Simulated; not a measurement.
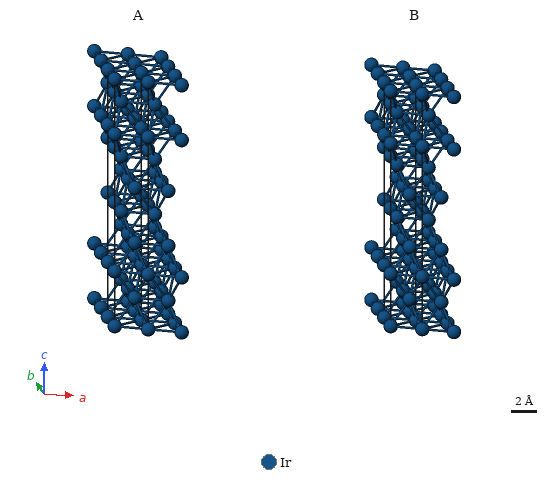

Two geometries of crystalline Ir (built on the samarium (9R)_166 type) (coarse preliminary run), drawn at one scale. One is the start of a relaxation, the other its converged end. The picture is a ball-and-stick view of the conventional cell (3 times the calculation's cell), repeated 2 × 3 × 1 with one cell outlined, seen slightly off an axis. Lengths and directions refer to the drawn axes.

Method: DFT PBEsol, scalar-relativistic, plane waves, PAW. Set-up: plane-wave cutoff 420 eV; k-point mesh 9 × 9 × 9; occupations gaussian; smearing width 0.1 eV; no spin polarisation; cell and atoms relaxed; force threshold 0.04 eV/Å; at most 70 steps.

**Which one is relaxed?**

Structure B is the relaxed one. Case: samarium (9R) type (R-3m, No. 166). The largest moves relative to the cell, 0.012 Å, are those of Ir atoms. The volume changes by −15.3 %, with a = b 2.878 → 2.716 Å (−5.6 %), c 20.863 → 19.843 Å (−4.9 %). Near-neighbour distances that change, for instance: Ir–Ir 2.878 → 2.716 Å, Ir–Ir 2.852 → 2.695 Å, Ir–Ir 2.852 → 2.726 Å. The space group stays R-3m (No. 166). Over 3 accepted moves (4 points after the start) the energy falls by 1.190 eV per cell of the calculation. Largest force component: 0.22 eV/Å at the start, 0.0035 eV/Å at the end. The pressure goes from −41.79 to −0.05 GPa. At 1 point the geometry stayed and the basis and grid were re-selected for the new cell (energy shift of 4.3 meV per cell of the calculation at most each time). The run took about 14 core-seconds on a shared host.
